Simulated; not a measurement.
**Run report: ZnSe, geometry relaxation**

- system: ZnSe (Fm-3m, 2 atoms in the cell)
- method: DFT, PBE, PAW with the program's default frozen-core files, scalar-relativistic, no spin polarisation

The structure was built on a prototype by a generator; it need not be a known phase. Its volume is 0.70 times that of the source entry. It belongs to a series of runs on one base structure; here: rocksalt relaxed under pressure, PAW files.

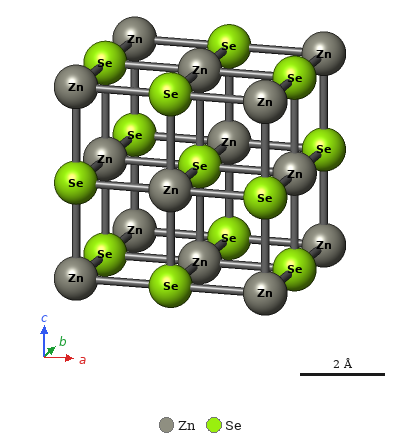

**Figure 1.** The starting structure (ball-and-stick view of the cell 4 times as large as that of the calculation, set on its symmetry axes, seen slightly off an axis). Near neighbours in the crystal (not all of them lie inside the picture): Zn has 6 Se at 2.38 Å; Se has 6 Zn at 2.38 Å.

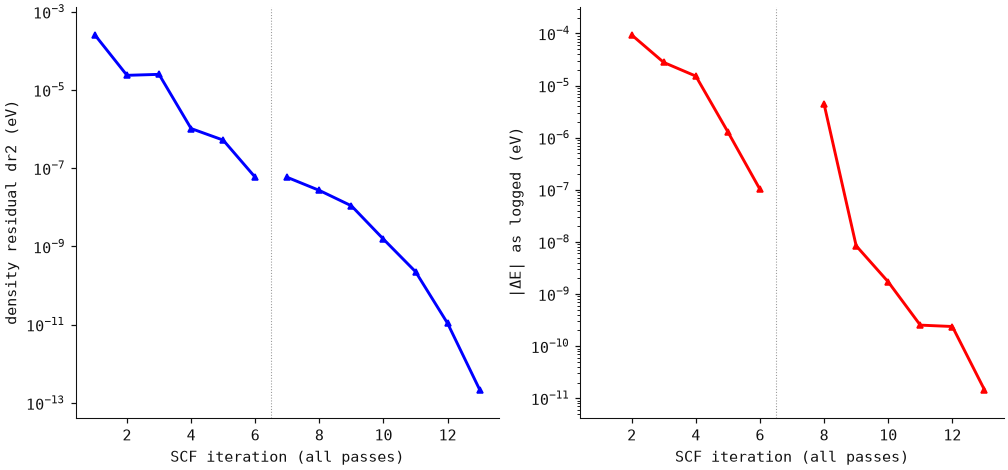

**Figure 2.** Convergence of the self-consistent field: density residual dr2 and size of the energy change against the SCF iteration. The dotted lines part the SCF passes of the relaxation: geometry steps, rejected trials and re-solves on a re-selected basis. The passes take 6 and 7 iterations.

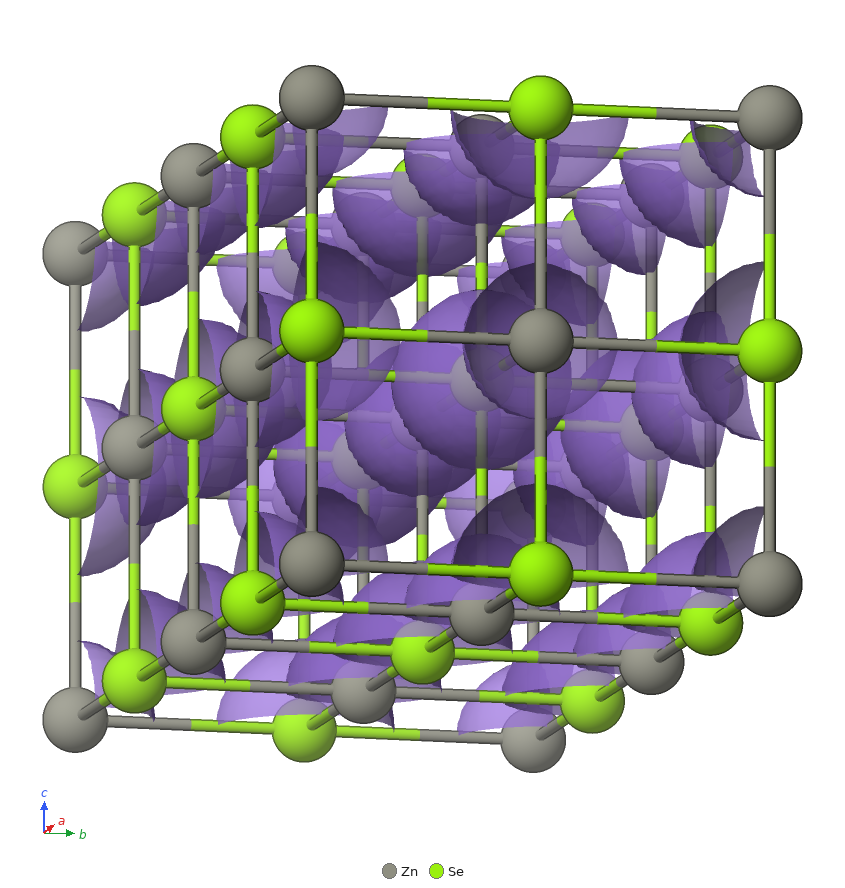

**Figure 3.** Isosurface of the valence charge density (pseudo) at 0.8 e/Å³ (purple), seen at an oblique angle. Sticks mark near contacts. The outline is the cell set on symmetry axes. At this value the density breaks into separate islands; it holds about 75 % of the electrons treated as valence. It is pinched off along the Zn–Se (2.38 Å) contacts. On the grid the lowest density along these lines, outside the cores, is 0.47 e/Å³ (Zn–Se, 2.38 Å). The fields are those of the smooth PAW valence density.

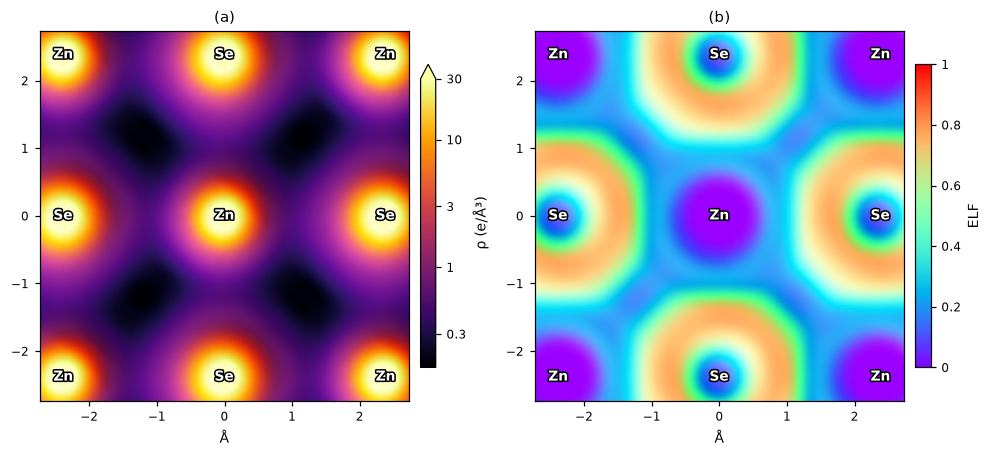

**Figure 4.** (a) valence electron density; (b) electron localisation function on the (010) plane of the conventional cell. The section cuts through Zn and Se sites. Zn–Se (2.38 Å): ρ at the midpoint is about 0.5 e/Å³; the ELF is about 0.50 at the midpoint; no shared pair; the contact is polar. Away from the nuclei the density in this plane falls to 0.16 e/Å³ at its lowest.

These pictures come from the run below.

The input:
```yaml
crystal:
  lattice:
    - [0.0, 2.3829819578, 2.3829819578]
    - [2.3829819578, 0.0, 2.3829819578]
    - [2.3829819578, 2.3829819578, 0.0]
  atoms:
    - { symbol: Zn, position: [0.0, 0.0, 0.0] }
    - { symbol: Se, position: [0.5, 0.5, 0.5] }
kpoints:
  mp_grid: { grid: [15, 15, 15] }
scf:
  occupations: { method: fermi_dirac, width: 0.1 }
hamiltonian:
  xc: pbe
  pseudopotentials: { kind: paw }
output:
  forces: true
  stress: true
  eigenvalues: true
  write_density: true
  write_potential: true
  elf: true
  volumetric_format: npy
relax:
  f_tol: 0.005
  max_steps: 40
  cell: { p_target: 57.0, stress_tol: 0.03 }
```

Run as:
```bash
dft run input.yaml --threads 1 --pin off --max-ram 3584MiB --backend cpu --events-out ev --progress --plain --runs-dir out
```

Output:
```
Engine: dft, x86_64-unknown-linux-gnu
Pseudopotentials: kind: paw
Pseudopotential: Zn, paw, valence charge 12, recommended cutoff 420 eV (normal), Zn.paw
Pseudopotential: Se, paw, valence charge 16, recommended cutoff 420 eV (normal), Se.paw
Functional definition: PBE
  parameter kappa = 0.804
  parameter beta = 0.06672455060314922
  exchange = pbe_x(kappa = kappa, mu = beta*pi^2/3)
  correlation = pbe_c(beta = beta)
Crystal: 2 atoms, lattice volume = 27.064 Å³
Basis set: ecut = 420 eV, 531 PW (Γ), exchange–correlation on 48×48×48 points (8 copies of the dense FFT grid, shifted against one another)
Bands: 18, of which v1, the nominal top of the filled ones, is band 14 counted from 1 (13 counted from 0)
Symmetry: 48 space group operations
Space group: Fm-3m (ITA 225), of the structure as read, at distance tolerance 3.0e-5 Å
k-points: 120 of 3375
Non-local potential: Zn, projectors of the file, l = 0: 2, l = 1: 2, l = 2: 3, l = 3: 1
Non-local potential: Se, projectors of the file, l = 0: 2, l = 1: 2, l = 2: 3, l = 3: 1
PAW form: soft (Blöchl's): semilocal exchange-correlation on the pseudo side does not see the compensation charge
PAW one-centre angular grid: Zn, 590 points (default); XC on 64 Gauss nodes
PAW one-centre angular grid: Se, 590 points (default); XC on 64 Gauss nodes
Initial density: superposition of atomic densities (neutral atoms: chi_scale 0, normalization atom), corrected by the library's trained network
Initial wavefunctions: pseudopotential atomic-orbital guess
Functional: x = pbe(κ = 0.804, μ = 0.2195149727645171), c = pbe(β = 0.06672455060314922)
SCF iter   1: F=—  HF=-8787.444893 eV  |F-HF|=—  |Δ(HF+E_count)|=         —  Δρ=1.58e-3  dr2=2.54e-4  ethr=1.77e-3  ⟨swp⟩=5.1  Hψ=11059  notcnv=0
preconditioner: auto → Kerker (q_TF=auto, 2.744 Å⁻¹)  [metal: Δε(μ)=0.061 eV  Ē_g=14.178 eV  σ=0.100 eV  W_gap=0.15  n_scr=14 (ndim 8)  ℏωp=30.3 eV  f_vac=0.000  D(μ)=0.46/eV (n_scr^D=0)]
SCF iter   2: F=—  HF=-8787.444986 eV  |F-HF|=—  |Δ(HF+E_count)|=   9.37e-5  Δρ=5.43e-4  dr2=2.36e-5  ethr=9.07e-7  ⟨swp⟩=2.5  Hψ=5125  notcnv=0
SCF iter   3: F=—  HF=-8787.445014 eV  |F-HF|=—  |Δ(HF+E_count)|=   2.78e-5  Δρ=5.01e-4  dr2=2.50e-5  ethr=8.42e-8  ⟨swp⟩=2.0  Hψ=3849  notcnv=0
SCF iter   4: F=—  HF=-8787.445029 eV  |F-HF|=—  |Δ(HF+E_count)|=   1.52e-5  Δρ=6.90e-5  dr2=1.03e-6  ethr=8.42e-8  ⟨swp⟩=2.0  Hψ=3730  notcnv=0
SCF iter   5: F=—  HF=-8787.445028 eV  |F-HF|=—  |Δ(HF+E_count)|=   1.29e-6  Δρ=5.08e-5  dr2=5.22e-7  ethr=3.67e-9  ⟨swp⟩=2.0  Hψ=3858  notcnv=0
SCF iter   6: F=-8787.445028 eV  HF=-8787.445028 eV  |F-HF|=8.51e-9  |Δ(HF+E_count)|=   1.02e-7  Δρ=1.62e-5  dr2=5.85e-8  ethr=3.57e-10  ⟨swp⟩=7.7  Hψ=16282  notcnv=0
SCF 1 converged in 6 iterations: F = -8787.445028 eV  dr2 = 5.85e-8
  greatest PAW one-centre occupation: 1.000 electrons in one spin orbital (limit 2), on the Se atom at site 1 (counted from 0), in its partial waves of l = 2
relax step   1: F+E_penalty+E_count = -8787.44502807 eV  Δ(F+E_penalty+E_count) = +0.000e0 eV  max|allowed force component| = 6.081e-31 eV/Å  Δτ_max = 0.0000 Å  P = +56.999 GPa  Ω = 27.064 Å³  (6 SCF iters, dr2 threshold 1.00e-7 eV, accepted)
Initial density: handed on by an earlier stage of this run
Initial wavefunctions: pseudopotential atomic-orbital guess (no wavefunctions were taken with the density)
iter 1 solved again at ethr=2.48e-8 eV; its pass at ethr=3.10e-3 eV (dr2=6.93e-6 eV) is discarded
SCF iter   1: F=—  HF=-8787.445024 eV  |F-HF|=—  |Δ(HF+E_count)|=         —  Δρ=1.62e-5  dr2=5.82e-8  ethr=2.48e-8  ⟨swp⟩=3.6  Hψ=17667  notcnv=0
preconditioner: auto → Kerker (q_TF=auto, 2.744 Å⁻¹)  [metal: Δε(μ)=0.058 eV  Ē_g=14.184 eV  σ=0.100 eV  W_gap=0.14  n_scr=14 (ndim 8)  ℏωp=30.3 eV  f_vac=0.000  D(μ)=0.46/eV (n_scr^D=0)]
SCF iter   2: F=—  HF=-8787.445028 eV  |F-HF|=—  |Δ(HF+E_count)|=   4.39e-6  Δρ=1.01e-5  dr2=2.70e-8  ethr=2.08e-10  ⟨swp⟩=2.6  Hψ=3902  notcnv=0
SCF iter   3: F=—  HF=-8787.445028 eV  |F-HF|=—  |Δ(HF+E_count)|=   8.43e-9  Δρ=6.34e-6  dr2=1.09e-8  ethr=9.64e-11  ⟨swp⟩=2.1  Hψ=3248  notcnv=0
SCF iter   4: F=—  HF=-8787.445028 eV  |F-HF|=—  |Δ(HF+E_count)|=   1.71e-9  Δρ=3.74e-6  dr2=1.53e-9  ethr=3.91e-11  ⟨swp⟩=2.0  Hψ=3117  notcnv=0
SCF iter   5: F=—  HF=-8787.445028 eV  |F-HF|=—  |Δ(HF+E_count)|=  2.53e-10  Δρ=1.23e-6  dr2=2.26e-10  ethr=5.48e-12  ⟨swp⟩=2.3  Hψ=3581  notcnv=0
SCF iter   6: F=—  HF=-8787.445028 eV  |F-HF|=—  |Δ(HF+E_count)|=  2.38e-10  Δρ=2.39e-7  dr2=1.08e-11  ethr=1.00e-12  ⟨swp⟩=2.0  Hψ=3108  notcnv=0
SCF iter   7: F=-8787.445028 eV  HF=-8787.445028 eV  |F-HF|=1.82e-12  |Δ(HF+E_count)|=  1.46e-11  Δρ=4.20e-8  dr2=2.18e-13  ethr=1.00e-12  ⟨swp⟩=6.0  Hψ=10323  notcnv=0
SCF 2 converged in 7 iterations: F = -8787.445028 eV  dr2 = 2.18e-13
relax step   2: F+E_penalty+E_count = -8787.44502809 eV  Δ(F+E_penalty+E_count) = -2.069e-8 eV  max|allowed force component| = 4.930e-31 eV/Å  Δτ_max = 0.0000 Å  P = +56.998 GPa  Ω = 27.064 Å³  stress off target by 1.87e-3 GPa  SCF on the basis re-selected at this cell (its energy is not comparable with the rows above)  (7 SCF iters)
basis re-selected at this cell: Δ(F+E_penalty+E_count) = -2.069e-8 eV, ΔP = -0.001 GPa vs the last step (what re-selecting the basis moved, of the pressure what is left beyond the Pulay correction that the steps carried, after the strain that the cell walked since its last selection, with what the two solves' SCF thresholds leave and, on support functions, any second-order correction that the steps lacked; it is no measure of the basis error at this ecutwfc). This SCF's stress stands 1.87e-3 GPa from its target on what of the cell is left free (relax.cell.stress_tol is 3.00e-2 GPa) and its largest allowed force component is 4.93e-31 eV/Å (relax.f_tol is 5.00e-3 eV/Å): within both
SCF converged after 7 iterations
Free energy (F): -8787.445028 eV
Harris-Foulkes:  -8787.445028 eV  (|F-HF|=1.82e-12)
Internal energy: -8787.430310 eV  (E = F + TS)
E sigma→0 (E₀):  -8787.437669 eV
Entropy (-TS):   -0.014718 eV (-7.359 meV/atom)
Fermi energy:    15.915028 eV
--- Per-component energies (eV) ---
  E_band       = -167.048521
  E_kinetic    = 261.814987
  E_local      = -3244.896691  (includes V_loc(G=0)·N_el)
  E_nonlocal   = 17.555036
  E_hartree    = 1564.951269
  E_xc         = -247.419956
  E_vxc        = -158.271662  (∫ρ·V_xc dr)
  E_paw        = -3736.786086  (= ΣΔE_a)
  E_vpaw       = -173.151728  (= ΣTr[D̂ρ^β])
  E_aug_tail   = -0.000995  (compensation charges beyond the density's cutoff)
  E_ewald      = -3402.647875
  E_smearing   = -0.014718  (= −TS)
  E_closure    = -0.000000  (closes the sum)
  Σ components = -8787.445028   (vs F -8787.445028, Δ=0.00e0)
--- Forces (eV/Å), atoms counted from 1 ---
  atom   1  Zn    -0.00000000    -0.00000000    -0.00000000
  atom   2  Se    -0.00000000     0.00000000     0.00000000
  max |Σ_I F_I| component: 3.68e-30 eV/Å
--- Stress (GPa, compression-positive) ---
       56.998127      -0.000000       0.000000
       -0.000000      56.998127      -0.000000
        0.000000      -0.000000      56.998127
  P = ⅓ Tr σ = 56.9981 GPa (569.981 kbar)
--- Band table (eV; the first three rows and the last of 120) ---
  k-point 0: bands = ["-32.0403", "-32.0403", "-32.0288", "-32.0288", "-32.0288", "-1.2187", "8.0217", "8.0217", "8.0343", "8.0343", "8.0343", "14.9915", "14.9915", "14.9915", "19.4435", "24.4564", "24.4564", "24.4564"]
  k-point 1: bands = ["-32.0402", "-32.0402", "-32.0288", "-32.0287", "-32.0287", "-1.1448", "7.9959", "7.9959", "8.0194", "8.0445", "8.0445", "14.4028", "15.0184", "15.0184", "19.9094", "23.9692", "24.5154", "24.5154"]
  k-point 2: bands = ["-32.0402", "-32.0402", "-32.0287", "-32.0284", "-32.0284", "-0.9255", "7.9205", "7.9205", "7.9691", "8.0774", "8.0774", "13.1426", "15.0975", "15.0975", "20.6120", "23.5617", "24.3188", "24.3188"]
  k-point 119: bands = ["-32.0410", "-32.0388", "-32.0276", "-32.0269", "-32.0243", "1.9778", "7.4996", "7.6671", "7.6816", "8.3979", "8.9321", "9.8221", "9.9281", "10.9619", "20.0446", "22.5834", "24.1006", "24.8541"]
--- Relaxed structure (1 steps of the walk, 1 accepted, 1 SCFs on fresh bases) ---
  F+E_penalty+E_count = -8787.44502809 eV   max|allowed force component| = 4.930e-31 eV/Å   (the final SCF, on the basis selected at the relaxed cell)
  cell:  # Å, volume = 27.0640 Å³
    - [0.0, 2.3829819578, 2.3829819578]
    - [2.3829819578, 0.0, 2.3829819578]
    - [2.3829819578, 2.3829819578, 0.0]
  atoms:
    - { symbol: Zn, position: [0.0, 0.0, 0.0] }
    - { symbol: Se, position: [0.5, 0.5, 0.5] }
```

File v_z.tsv:
```
# z_ang	v_es[eV]	v_tot[eV]
# format = dft-planar-average/11
# xc	pbe
# density_cutoff_ev	1680
# datasets	Zn=:simpson_from_first_knot:soft	Se=:simpson_from_first_knot:soft
# lattice	0.000000000	2.382981958	2.382981958
# lattice	2.382981958	0.000000000	2.382981958
# lattice	2.382981958	2.382981958	0.000000000
# sites	2
# site	30	0.000000000	0.000000000	0.000000000
# site	34	2.382981958	2.382981958	2.382981958
0.000000	6.722948e0	-5.796034e0
0.140419	6.859370e0	-5.620360e0
0.280837	7.240380e0	-5.125134e0
0.421256	7.733629e0	-4.452625e0
0.561674	8.082649e0	-3.886252e0
0.702093	8.243471e0	-3.519891e0
0.842511	8.485674e0	-3.167028e0
0.982930	8.966956e0	-2.751697e0
1.123348	9.499497e0	-2.434942e0
1.263767	9.815663e0	-2.381793e0
1.404186	9.948528e0	-2.494809e0
1.544604	1.004149e1	-2.581238e0
1.685023	1.007740e1	-2.610205e0
1.825441	1.004149e1	-2.581238e0
1.965860	9.948528e0	-2.494809e0
2.106278	9.815663e0	-2.381793e0
2.246697	9.499497e0	-2.434942e0
2.387115	8.966956e0	-2.751697e0
2.527534	8.485674e0	-3.167028e0
2.667953	8.243471e0	-3.519891e0
2.808371	8.082649e0	-3.886252e0
2.948790	7.733629e0	-4.452625e0
3.089208	7.240380e0	-5.125134e0
3.229627	6.859370e0	-5.620360e0
```

Trajectory as extended XYZ (Å, eV, eV/Å), 2 frames, from step=1 to step=2:
```
2
Lattice="0.0000 2.3830 2.3830 2.3830 0.0000 2.3830 2.3830 2.3830 0.0000" Properties=species:S:1:pos:R:3:forces:R:3 step=1 energy=-8787.44503 pressure_GPa=57.00
Zn    0.0000    0.0000    0.0000    0.0000   0.0000   0.0000
Se    2.3830    2.3830    2.3830    0.0000   0.0000   0.0000
2
Lattice="0.0000 2.3830 2.3830 2.3830 0.0000 2.3830 2.3830 2.3830 0.0000" Properties=species:S:1:pos:R:3:forces:R:3 step=2 energy=-8787.44503 pressure_GPa=57.00
Zn    0.0000    0.0000    0.0000    0.0000   0.0000   0.0000
Se    2.3830    2.3830    2.3830    0.0000   0.0000   0.0000
```

Key numbers:

| quantity | value |
| --- | --- |
| outcome | converged |
| space group (tolerance 0.01 Å) | Fm-3m (225) |
| electrons treated | 28 |
| free energy | −8787.4450 eV |
| Fermi energy | 15.915 eV |
| pressure | 57.00 GPa |
| final volume | 27.06 Å³ |
| largest force (length of the vector) at the end | under 0.001 eV/Å |
| final cell | a = 3.370 Å, b = 3.370 Å, c = 3.370 Å, α = 60.00°, β = 60.00°, γ = 60.00° |
| hardware | 1 thread of Intel Xeon (Granite Rapids), 64 GiB of memory available, shared host |
| wall time | 4.2 s |
| peak memory | 0.39 GiB |

Notes:

The cell was relaxed to the target pressure of the input; what is minimised is then the enthalpy E + pV.
